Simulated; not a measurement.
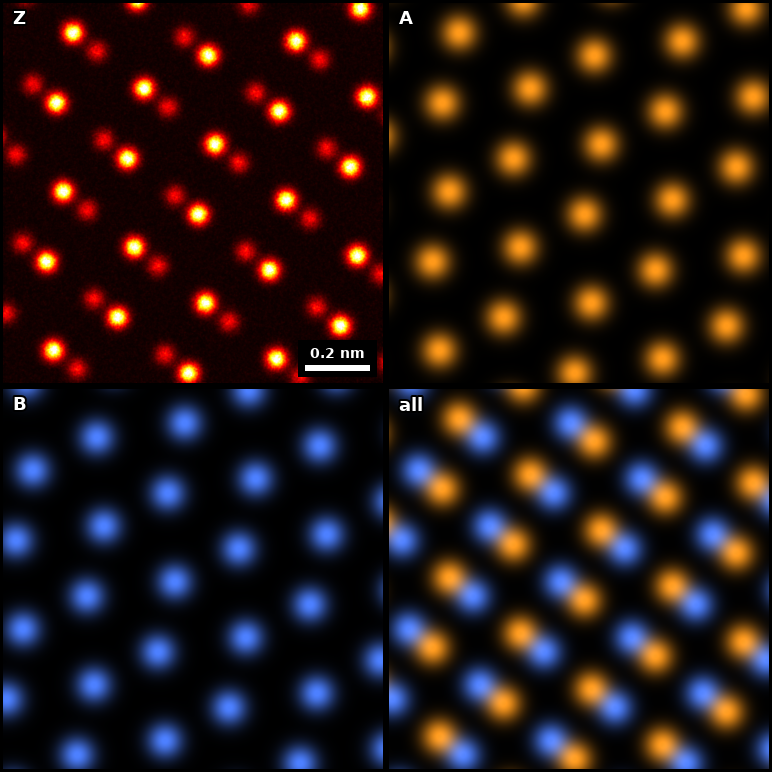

AlN (P6_3/mmc, No. 194) along [100]. Panel Z: Simulated incoherent Z contrast: every atom adds Z^1.7 spread by a probe of 0.50 Å full width; channelling and multiple scattering are left out. Shot noise was added. The other panels are simulated element maps (the number of atoms of one element along the beam, blurred by 0.9 Å; each on its own scale, no channelling); the last overlays them. Structure used: the end point of a relaxation with DFT, r2SCAN, plane waves, PAW; the starting structure was generated, so it need not be a known form of this composition.

```yaml
crystal:
  lattice:
    - [3.29235, 0.00000, 0.00000]
    - [-1.64617, 2.85126, 0.00000]
    - [0.00000, 0.00000, 4.13696]
  atoms:
    - { symbol: Al, position: [0.33333, 0.66667, 0.25000] }
    - { symbol: Al, position: [0.66667, 0.33333, 0.75000] }
    - { symbol: N, position: [0.66667, 0.33333, 0.25000] }
    - { symbol: N, position: [0.33333, 0.66667, 0.75000] }
```

**Which element does each lettered map show?**

A: Al, B: N. The projected cell (2.85 × 4.14 Å, 90°) holds 4 columns: 2 of Al and 2 of N. No column is shared by two of the mapped elements.

The r2SCAN relaxation behind this (4 atoms in its input) needed 25 s on 2 threads of Arm Neoverse N1. Command: `dft run input.yaml --threads 2 --pin off --max-ram 2211MiB --backend cpu --events-out ev --progress --plain --runs-dir out`. The host was shared, so the time is rough. The program was a development build.
